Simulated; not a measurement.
## Run report: GdBr₃, density-of-states calculation

System: GdBr₃ (4 atoms in the cell).
Method: DFT PBE+U, spin-orbit coupling, plane waves, PAW, Ueff = 6 eV on Gd f.

The structure was built on a prototype by a generator; it need not be a known phase. Figures and captions count atoms from 1; the log counts them from 0 in places.

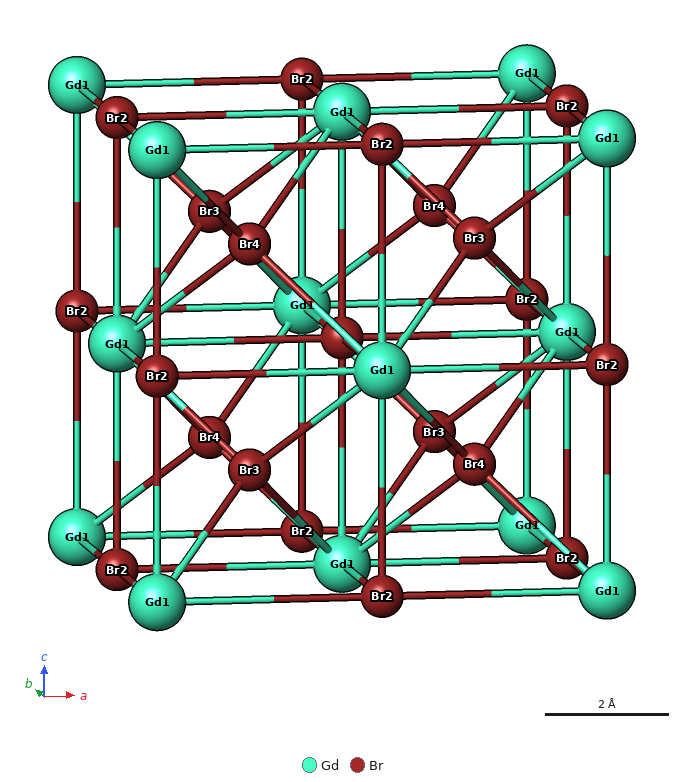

Figure 1. The structure (ball-and-stick view of the cell 4 times as large as that of the calculation, set on its symmetry axes, seen slightly off an axis; atoms are numbered from 1 in the order of the input). An atom can appear more than once, as a periodic image.

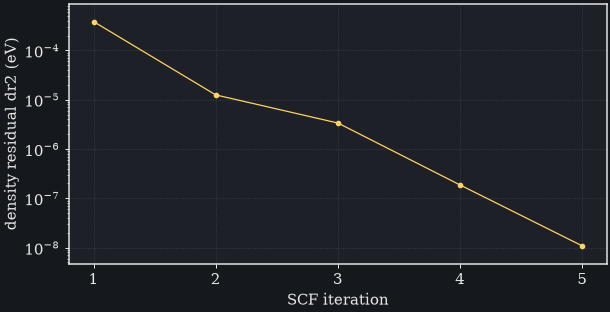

Figure 2. Convergence of the self-consistent field: density residual dr2 against the SCF iteration. The residual falls at every step.

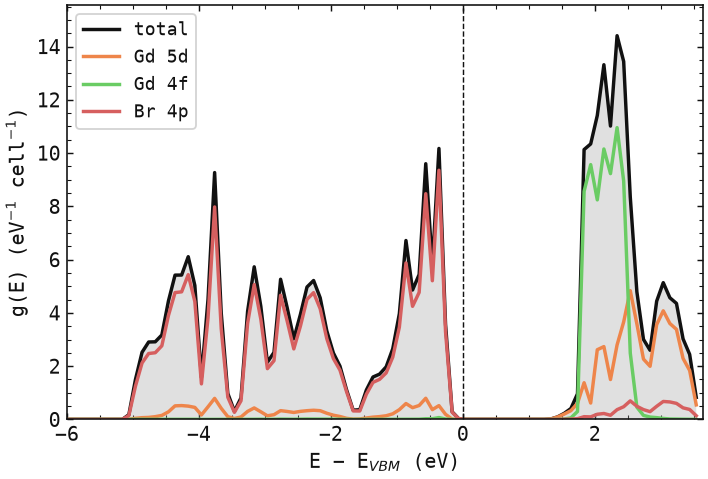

Figure 3. Density of states (projected on Löwdin-orthogonalised atomic shells), with energies from the valence-band top. There is a gap of 1.28 eV on the k-point mesh.

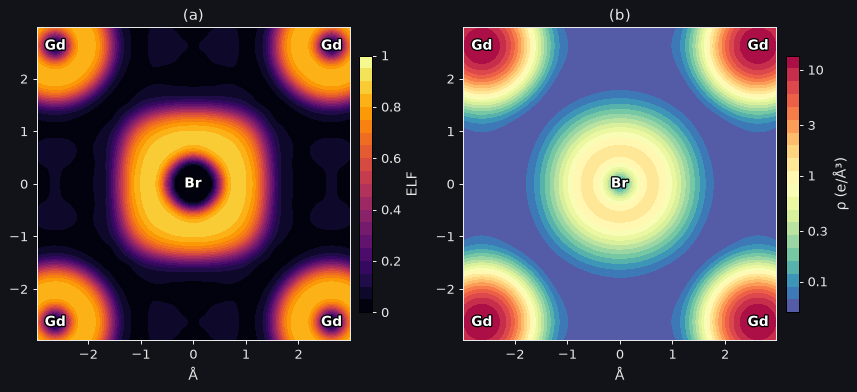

Figure 4. (a) ELF; (b) valence electron density on the (011) plane of the calculation cell. Gd–Br (3.72 Å): ρ is about 0.06 e/Å³ halfway; the ELF is about 0.10 at the midpoint, which marks ionic bonding with no shared pair. Away from the nuclei the density in this plane falls to 0.05 e/Å³ at its lowest. The strong features right at Gd lie inside the PAW spheres (semicore, d or f shells) and say nothing about bonding. In a PAW calculation such maps are meaningful between the atoms, not at the nuclei.

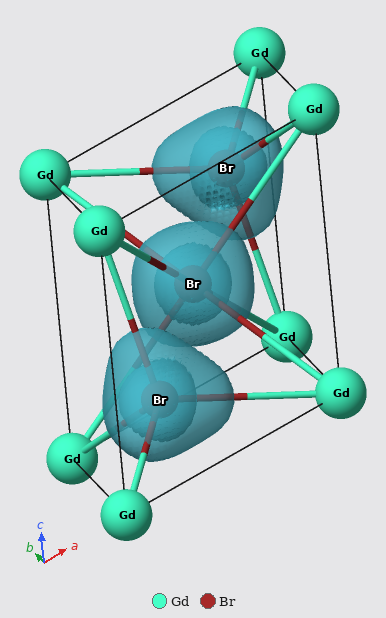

Figure 5. Isosurface of the ELF at 0.8 (cyan), seen slightly off an axis. Only the valence region is drawn (cores and ρ < 0.01 e/Å³ removed). Sticks mark near contacts. The outline is the calculation cell. Values along the shortest contacts: Gd–Br (3.22 Å): the ELF peaks at about 0.90 in the valence shell of Br, 0.9 Å from its nucleus, and drops to about 0.10 between the two atoms, which marks a largely ionic contact. Gd–Br (3.72 Å): the ELF is about 0.10 at the midpoint, which marks ionic bonding with no shared pair.

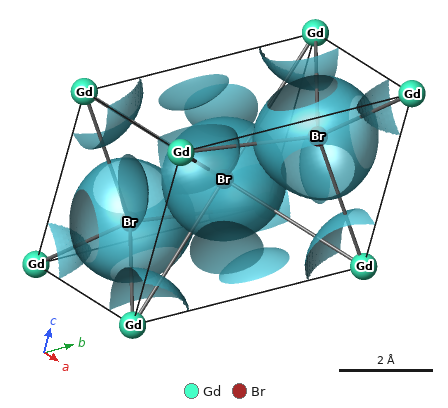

Figure 6. Isosurface of the valence electron density at 0.2 e/Å³ (cyan), seen slightly off an axis. Sticks mark near contacts. The outline is the calculation cell. At this value the density breaks into separate islands; it holds about 85 % of the electrons treated as valence (semicore included). It is pinched off along the Gd–Br (3.22 Å) and Gd–Br (3.72 Å) contacts. On the grid the lowest density along these lines, outside the cores, is 0.14 e/Å³ (Gd–Br, 3.22 Å) and 0.05 e/Å³ (Gd–Br, 3.72 Å).

The input that produced these results follows, with the program's output.

**The input**
```yaml
crystal:
  lattice:
    - [0.0, 3.7174897661, 3.7174897661]
    - [3.7174897661, 0.0, 3.7174897661]
    - [3.7174897661, 3.7174897661, 0.0]
  atoms:
    - { symbol: Gd, position: [0.0, 0.0, 0.0], spin: 7.0, spin_axis: [0.0, 0.0, 1.0] }
    - { symbol: Br, position: [0.5, 0.5, 0.5] }
    - { symbol: Br, position: [0.25, 0.25, 0.25] }
    - { symbol: Br, position: [0.75, 0.75, 0.75] }
basis:
  ecutwfc: 420
  ecutrho_ratio: 4
kpoints:
  mp_grid: { grid: [6, 6, 6] }
hamiltonian:
  xc: pbe
  hubbard: { sites: [{ species: Gd, l: f, u_eff: 6.0 }] }
scf:
  occupations: { method: gaussian, width: 0.05 }
  lower_state_search: "off"
output:
  forces: true
  stress: true
  eigenvalues: true
  populations: true
  hubbard: { sites: [{ species: Gd, l: f }] }
  dos: { projected: true, de: 0.02 }
  write_density: true
  write_potential: true
  elf: true
  volumetric_format: npy
magnetization:
  noncollinear: true
  spin_orbit: true
checkpoint:
  read: start.run
  write: ck
  compress: false
  write_wavefunctions: false
  write_every: 100000
```

Launch command:
```bash
dft run input.yaml --threads 2 --pin off --max-ram 2662MiB --backend cpu --events-out ev --progress --plain --runs-dir out
```

**Output**
```
Warning: output.stress: scf.convergence.dr2_threshold = 1e-7 eV (the SCF's general default) is looser than the 4e-10 eV advised for a printed stress (1e-10 eV for each atom of the cell: 4). What an SCF threshold leaves in a stress goes as its square root, and in the free energy as the threshold itself, and one threshold admits the most on a small cell: of the crystals measured, under no hybrid functional and no lock of the moments, on runs that ended without the residual-converged pass, on stresses that held no estimate of that error, the worst erred by over 100 MPa in a component at 1e-7 eV an atom and by under 5 at 1e-10. Set scf.convergence.dr2_threshold to 4e-10 eV or tighter. The threshold is an SCF's pass mark: one that does not reach it within its budget of iterations ends unconverged, or closes short of it on a stop that the run arms, and scf.convergence.dr2_threshold's page says what that costs each kind of run
Gd: projections on atomic orbitals take those of the free atom [Kr 4d10] 4f7 5s2 5p6 5d1 6s2, of charge +0.00 (hamiltonian.pseudopotentials.projection_atoms); the dataset's partial waves leave at most 3.2e-4 of an orbital's norm unspanned inside its sphere
Br: projections on atomic orbitals take those of the free atom [Ar 3d10] 4s2 4p5, of charge +0.00 (hamiltonian.pseudopotentials.projection_atoms); the dataset's partial waves leave at most 2.5e-9 of an orbital's norm unspanned inside its sphere
band count auto-derived: 52 (N_el = 39.0; filled up to band 39; 48 by the electrons, moments and atoms)
Engine: dft, aarch64-unknown-linux-gnu
Pseudopotentials: kind: paw_fr
Pseudopotential: Gd, paw_fr, valence charge 18, recommended cutoff 420 eV (normal), Gd.paw#standard-fr
Pseudopotential: Br, paw_fr, valence charge 7, recommended cutoff 420 eV (normal), Br.paw#standard-fr
Functional definition: PBE
  parameter kappa = 0.804
  parameter beta = 0.06672455060314922
  exchange = pbe_x(kappa = kappa, mu = beta*pi^2/3)
  correlation = pbe_c(beta = beta)
Crystal: 4 atoms, lattice volume = 102.749 Å³
Basis set: ecut = 420 eV, 1989 PW (Γ), exchange–correlation on 72×72×72 points (8 copies of the dense FFT grid, shifted against one another)
Bands: 52, of which v1, the nominal top of the filled ones, is band 39 counted from 1 (38 counted from 0)
Symmetry: 8 space group operations + 8 with time reversal
Magnetic group: BNS 139.537 (UNI 1197), of the structure as read, at distance tolerance 4.7e-5 Å
k-points: 30 of 216 (time reversal used)
Projection manifold: j_resolved (fully-relativistic pseudo-atomic orbitals)
Non-local potential: Gd, projectors of the file, l = 0: 3, l = 1: 4, l = 2: 4, l = 3: 6
Non-local potential: Br, projectors of the file, l = 0: 2, l = 1: 4, l = 2: 4
PAW form: soft (Blöchl's): semilocal exchange-correlation on the pseudo side does not see the compensation charge
PAW one-centre angular grid: Gd, 590 points (default); XC on 64 Gauss nodes
PAW one-centre angular grid: Br, 110 points (default); XC on 64 Gauss nodes
Initial density: read from a saved state, or passed on in memory by an earlier SCF of this step, an earlier step, the calling program or the single point that the run made first
Stability of the state it starts from, as read at its close in the noncollinear treatment: not read negative (Ritz values of 1 − χ₀K, real part plus size of imaginary part, from 0.47 to 1.1, by the mixing steps of its first SCF, on fewer bands, under the symmetry group of the SCF that read it)
Starting moments: Σ|m| = 7 μB on 1 of 4 sites; this step starts from the density that it was given
Initial wavefunctions: pseudopotential atomic-orbital guess
Functional: x = pbe(κ = 0.804, μ = 0.2195149727645171), c = pbe(β = 0.06672455060314922)
iter 1 solved again at ethr=4.89e-7 eV; its pass at ethr=3.10e-3 eV (dr2=1.91e-4 eV) is discarded
SCF iter   1: F=—  HF=-17698.011009 eV  |F-HF|=—  |Δ(HF+E_count)|=         —  Δρ=3.52e-4  dr2=3.84e-4  dr2_m=6.66e-6  ethr=4.89e-7  |M|=6.95e0 ∫|m|=7.21e0 μB  |m|>n=0.0e0 m-floor=0.0e0 τ_xc=3.4e-4 mc-row=0.0e0  β_m=0.30  ⟨swp⟩=4.2  Hψ=12364  notcnv=0
eigensolver tolerance schedule calibrated: the retry pair's looser diagonalisation under-reported the residual by θ = 0.50 (0.13/decade); ethr = c·dr2/N_el runs at the constant in force after the calibration composes with the one it found (an armed cap, an earlier calibration), c = 5.7e-2
preconditioner: auto → none  [insulator: Δε(μ)=1.264 eV  Ē_g=9.540 eV  σ=0.050 eV  W_gap=1.00  n_scr=14 (ndim 8)  ℏωp=21.0 eV  f_vac=0.000  D(μ)=0.00/eV (n_scr^D=0)  ε∞_Penn≈5.9]
SCF iter   2: F=—  HF=-17698.010916 eV  |F-HF|=—  |Δ(HF+E_count)|=   9.27e-5  Δρ=1.25e-4  dr2=1.25e-5  dr2_m=2.67e-6  ethr=4.89e-7  |M|=6.95e0 ∫|m|=7.21e0 μB  |m|>n=0.0e0 m-floor=0.0e0 τ_xc=3.4e-4 mc-row=0.0e0  β_m=0.31  ⟨swp⟩=2.0  Hψ=2388  notcnv=0
SCF iter   3: F=—  HF=-17698.010855 eV  |F-HF|=—  |Δ(HF+E_count)|=   6.14e-5  Δρ=7.94e-5  dr2=3.36e-6  dr2_m=1.49e-6  ethr=1.83e-8  |M|=6.95e0 ∫|m|=7.21e0 μB  |m|>n=0.0e0 m-floor=0.0e0 τ_xc=3.4e-4 mc-row=0.0e0  β_m=0.47  ⟨swp⟩=2.1  Hψ=2680  notcnv=0
SCF iter   4: F=—  HF=-17698.010856 eV  |F-HF|=—  |Δ(HF+E_count)|=   1.61e-6  Δρ=3.41e-5  dr2=1.86e-7  dr2_m=2.73e-7  ethr=4.91e-9  |M|=6.95e0 ∫|m|=7.21e0 μB  |m|>n=0.0e0 m-floor=0.0e0 τ_xc=3.4e-4 mc-row=0.0e0  β_m=0.58  ⟨swp⟩=2.0  Hψ=2695  notcnv=0
SCF iter   5: F=-17698.010857 eV  HF=-17698.010857 eV  |F-HF|=2.15e-8  |Δ(HF+E_count)|=   5.50e-7  Δρ=7.89e-6  dr2=1.08e-8  dr2_m=1.47e-8  ethr=1.46e-10  |M|=6.95e0 ∫|m|=7.21e0 μB  |m|>n=0.0e0 m-floor=0.0e0 τ_xc=3.4e-4 mc-row=0.0e0  ⟨swp⟩=13.5  Hψ=12819  notcnv=0
SCF 1 converged in 5 iterations: F = -17698.010857 eV  dr2 = 1.08e-8
  greatest PAW one-centre occupation: 0.987 electrons in one spin orbital (limit 2), on the Gd atom at site 0 (counted from 0), in its partial waves of l = 0
SCF converged after 5 iterations
Magnetization: |M| = 6.9510 μB,  M = (+0.0000, +0.0000, +6.9510) μB
Absolute magnetization: 7.2117 μB (∫|m|, with the PAW one-centre terms)
  site 0: m = (+0.0000, +0.0000, +7.0065) μB, |m| = 7.0065 μB  (R = 1.33 Å)
  site 1: m = (+0.0000, +0.0000, -0.0439) μB, |m| = 0.0439 μB  (R = 1.33 Å)
  site 2: m = (-0.0000, -0.0000, -0.0390) μB, |m| = 0.0390 μB  (R = 1.33 Å)
  site 3: m = (-0.0000, -0.0000, -0.0390) μB, |m| = 0.0390 μB  (R = 1.33 Å)
Free energy (F): -17698.010857 eV
Harris-Foulkes:  -17698.010857 eV  (|F-HF|=2.15e-8)
Internal energy: -17698.010857 eV  (E = F + TS)
E sigma→0 (E₀):  -17698.010857 eV
Fermi energy:    8.673398 eV
--- Per-component energies (eV) ---
  E_band       = -106.726688
  E_kinetic    = 799.692643
  E_local      = -2849.943585  (includes V_loc(G=0)·N_el)
  E_nonlocal   = 498.382145
  E_hartree    = 1083.242650
  E_xc         = -1026.158705
  E_vxc        = -563.172435  (∫ρ·V_xc dr)
  E_hubbard    = 0.095739  (on-site DFT+U / exact-exchange correction)
  E_vhub       = -20.894577  (the Hubbard potential's part of the band-sum identity)
  E_paw        = -13199.208764  (= ΣΔE_a)
  E_vpaw       = -137.277634  (= ΣTr[D̂ρ^β])
  E_aug_tail   = -0.000000  (compensation charges beyond the density's cutoff)
  E_ewald      = -3004.112980
  E_smearing   = -0.000000  (= −TS)
  E_closure    = 0.000000  (closes the sum)
  Σ components = -17698.010857   (vs F -17698.010857, Δ=0.00e0)
--- Hubbard shell moments (per corrected site; Tr N, ν in electrons; μ in μ_B) ---
  shell 0: Tr N=7.0287  μ_S=(-0.0000, -0.0000, +6.9223)  μ_L=(-0.0000, +0.0000, +0.0289)  μ=(-0.0000, +0.0000, +6.9512)  ν=0.2126 along (-0.000, +0.000, +1.000)
--- Forces (eV/Å), atoms counted from 1 ---
  atom   1  Gd    -0.00000000    -0.00000000    -0.00000000
  atom   2  Br    -0.00000000     0.00000000    -0.00000000
  atom   3  Br     0.00000000    -0.00000000     0.00000000
  atom   4  Br     0.00000000    -0.00000000     0.00000000
  max |Σ_I F_I| component: 2.59e-17 eV/Å
--- Stress (GPa, compression-positive) ---
        0.013484       0.000000       0.000000
        0.000000       0.013484      -0.000000
        0.000000       0.000000       0.013493
  P = ⅓ Tr σ = 0.0135 GPa (0.135 kbar)
--- Band table (eV; the first three rows and the last of 30) ---
  k-point 0: bands = ["-38.3990", "-35.2994", "-18.2144", "-17.4728", "-14.3443", "-13.2967", "-12.6691", "-12.1603", "-7.3749", "-7.3494", "-6.1702", "-6.1461", "-4.9120", "-4.8710", "-1.4117", "-1.2871", "-1.2030", "-1.1039", "-0.9833", "-0.8448", "-0.7468", "3.8072", "3.8211", "4.1202", "4.1421", "4.1618", "4.1799", "4.8010", "4.8241", "5.2159", "5.2443", "5.2671", "5.2859", "6.8082", "6.8141", "7.4099", "7.4186", "7.4264", "7.4342", "9.3122", "9.3141", "9.9312", "9.9628", "9.9666", "9.9992", "10.1383", "10.2469", "10.3415", "10.4135", "10.5414", "10.7306", "11.1580"]
  k-point 1: bands = ["-38.3989", "-35.2994", "-18.2154", "-17.4740", "-14.3472", "-13.3006", "-12.6738", "-12.1659", "-7.2582", "-7.2375", "-6.2271", "-6.2011", "-5.0020", "-4.9627", "-1.4106", "-1.2915", "-1.2027", "-1.1014", "-0.9831", "-0.8501", "-0.7455", "3.8046", "3.8146", "4.0166", "4.0297", "4.1206", "4.1477", "4.8912", "4.9123", "5.2136", "5.2362", "5.6109", "5.6455", "6.6140", "6.6464", "7.1236", "7.1381", "7.3897", "7.4107", "9.6844", "9.6974", "9.9122", "9.9989", "10.1152", "10.1966", "10.3044", "10.3622", "10.4204", "10.4473", "10.5658", "11.3250", "11.8684"]
  k-point 2: bands = ["-38.3988", "-35.2992", "-18.2175", "-17.4765", "-14.3531", "-13.3084", "-12.6833", "-12.1765", "-6.9661", "-6.9523", "-6.3790", "-6.3528", "-5.1981", "-5.1618", "-1.4089", "-1.2995", "-1.2021", "-1.0970", "-0.9829", "-0.8591", "-0.7432", "3.7884", "3.7989", "4.0062", "4.0258", "4.0442", "4.0636", "4.8910", "4.9003", "5.2663", "5.2716", "5.4082", "5.4313", "6.9821", "7.0148", "7.3239", "7.3642", "7.3942", "7.4404", "9.9062", "10.0055", "10.1214", "10.2083", "10.3253", "10.4028", "10.4173", "10.4539", "10.5146", "10.7033", "11.2326", "11.2428", "11.5566"]
  k-point 29: bands = ["-38.3987", "-35.2990", "-18.2185", "-17.4820", "-14.3512", "-13.3188", "-12.7135", "-12.1715", "-6.5876", "-6.5871", "-6.4433", "-6.4076", "-5.5799", "-5.5414", "-1.4098", "-1.3076", "-1.2050", "-1.0895", "-0.9861", "-0.8679", "-0.7441", "3.4112", "3.4256", "3.4559", "3.4655", "3.7813", "3.8496", "5.7306", "5.7732", "6.0311", "6.0836", "6.3148", "6.3349", "6.4782", "6.5813", "7.8325", "7.8970", "7.9649", "8.0352", "9.7153", "9.9144", "9.9184", "10.0087", "10.1538", "10.2022", "10.2117", "10.3541", "10.3668", "10.4157", "10.5231", "10.7175", "10.8628"]
Occupation matrices written to [file]
--- Löwdin populations: 4 sites ---
  site symbol       q [e]
     0     Gd     17.1251
     1     Br      7.3906
     2     Br      7.1605
     3     Br      7.1605
  spilling = 0.004185 (of n_electrons = 39.000000)
--- Occupation matrices: 1 shell (run DFT+U table (all-electron-ortho-atomic); ε = 3.63e-3) ---
  Gd0 f_4F: site group Oh (m-3m)
  Gd0 f_4F spinor Tr n = 7.0287  λ = 0.001 0.001 0.001 0.005 0.005 0.006 0.012 1.000 1.000 1.000 1.000 1.000 1.000 1.000  [3× z(x2-y2) 0.33 (T2u 0.99) G3/2u(0.68) | 3× z3 0.33 (T1u 1.00) G3/2u(0.64) | xyz 0.99 (A2u 0.99) E5/2u(0.99) | 7× x(x2-3y2) 0.14 (T2u 0.43) G3/2u(0.58)]
  Tr n, λ and their labels are of the run-group-symmetrised matrices; stabiliser: 16 of 96 elements of G0×{1,Θ} (closed), max defect 3.7e-15 at τ = 7.7e-4
```

**File populations.tsv**
```
# site	symbol	l	j	q
# orbitals = lowdin
# n_electrons = 39.000000
# spilling = 0.004185
# projection_atom_Gd: [Kr 4d10] 4f7 5s2 5p6 5d1 6s2
# projection_atom_Br: [Ar 3d10] 4s2 4p5
0	Gd	0_5S	0.5	1.995357
0	Gd	0_6S	0.5	0.504775
0	Gd	1_5P	0.5	1.998910
0	Gd	1_5P	1.5	3.997459
0	Gd	2_5D	1.5	0.652160
0	Gd	2_5D	2.5	0.943986
0	Gd	3_4F	2.5	3.336497
0	Gd	3_4F	3.5	3.695911
1	Br	0_4S	0.5	1.939631
1	Br	1_4P	0.5	1.839057
1	Br	1_4P	1.5	3.611954
2	Br	0_4S	0.5	1.864498
2	Br	1_4P	0.5	1.784769
2	Br	1_4P	1.5	3.511271
3	Br	0_4S	0.5	1.864498
3	Br	1_4P	0.5	1.784769
3	Br	1_4P	1.5	3.511271
```

**Results in brief**

```csv
quantity,value
outcome,converged
space group (tolerance 0.01 Å),Fm-3m (225)
electrons treated,39
free energy,−17698.0109 eV
Fermi energy,8.673 eV
gap on the k-point mesh,1.28 eV
net moment of the cell,6.95 μB
integrated absolute moment,7.21 μB
pressure,0.01 GPa
largest force (length of the vector),under 0.001 eV/Å
hardware,"2 threads of Arm Neoverse V2, 24 GiB of memory available, shared host"
wall time,39 s (CPU time 77 s)
peak memory,0.93 GiB
```

**Remarks**

The program warns: the SCF threshold is looser than advised for the printed stress.
